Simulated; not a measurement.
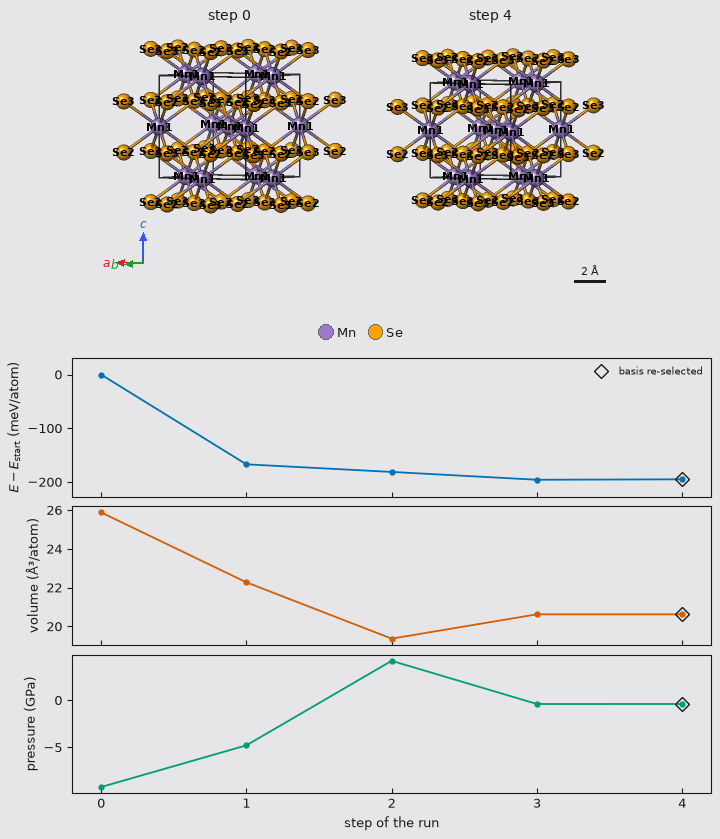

First and last geometry of a relaxation of a crystal of MnSe2 (a generated structure, set up in Fm-3m) (coarse preliminary run), with the history of the run. The picture is a ball-and-stick view of the conventional cell (4 times the calculation's cell), seen from a free direction. Lengths and directions refer to the drawn axes.

Method: DFT PBE, scalar-relativistic, plane waves, PAW. Settings: plane-wave cutoff 420 eV; k-point mesh 4 × 4 × 4; occupations gaussian; smearing width 0.1 eV; collinear spin; cell and atoms relaxed; force threshold 0.04 eV/Å; at most 70 steps.

### Did the run converge, and what did it change?

It converged. After 3 accepted moves (4 points after the start) the energy has fallen by 195 meV per atom. All forces vanish by symmetry, so only the cell relaxes. Pressure: −9.20 GPa at the start and −0.39 GPa at the end. The SCF was repeated once at an unchanged geometry on a basis and grid sized afresh for the cell, which shifted the energy by 0.8 meV per atom at most. The atoms keep their places relative to the cell (all moves are under 0.005 Å). Cell: a = b = c 6.772 → 6.278 Å (−7.3 %). Volume −20.3 %. Among the contacts that change: Mn1–Se2 2.932 → 2.719 Å. The space group stays Fm-3m (No. 225). The run took 17 s on 1 thread of Arm Neoverse V1, with other jobs on the host, peak memory 0.36 GiB.

```json
{"step": "0", "E − E(0), meV/atom": "0.00", "pressure, GPa": "-9.20", "volume, Å³/atom": "25.877", "note": ""}
{"step": "1", "E − E(0), meV/atom": "-167.14", "pressure, GPa": "-4.78", "volume, Å³/atom": "22.274", "note": ""}
{"step": "2", "E − E(0), meV/atom": "-181.32", "pressure, GPa": "4.18", "volume, Å³/atom": "19.369", "note": ""}
{"step": "3", "E − E(0), meV/atom": "-195.87", "pressure, GPa": "-0.40", "volume, Å³/atom": "20.624", "note": ""}
{"step": "4", "E − E(0), meV/atom": "-195.08", "pressure, GPa": "-0.39", "volume, Å³/atom": "20.624", "note": "same geometry, new basis"}
```
